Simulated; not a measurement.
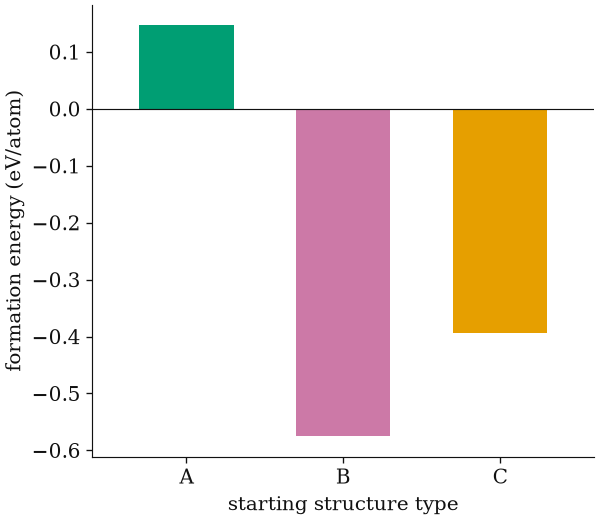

The plot gives the computed formation energy of each starting structure type for ZrBr. The labels are replaced by letters. In alphabetical order the cases are: FeB type; hexagonal BN; tungsten carbide type.

Computed with an electronic-structure code: a formula put on the sites of a structure type, uncorrected energy per atom over the elements' standard states (H N O F Cl as gases), plane-wave PAW DFT, cell and atoms relaxed at 0 K and 0 GPa, spin start parallel or as listed, metals to 4 meV/atom. Level: PBE, no spin polarisation.

```csv
setting,value
wave cutoff,420 eV
```

The names give the starting types; a cell can relax into another structure.

Which letter stands for which starting structure type?

A: hexagonal BN (0.147 eV/atom); B: FeB type (−0.575 eV/atom); C: tungsten carbide type (−0.393 eV/atom).

Limits of the calculation: no spin polarisation, a magnetic state may lie lower; weakly bound, no dispersion correction.

Time and hardware: 3 timed runs behind this (PBE cell relaxation; inputs of 2 to 4 atoms) took 66 s to 2.4 min of wall time each, on one thread of Arm Neoverse V2. The hosts were shared, so the times are rough. The program was a development build.
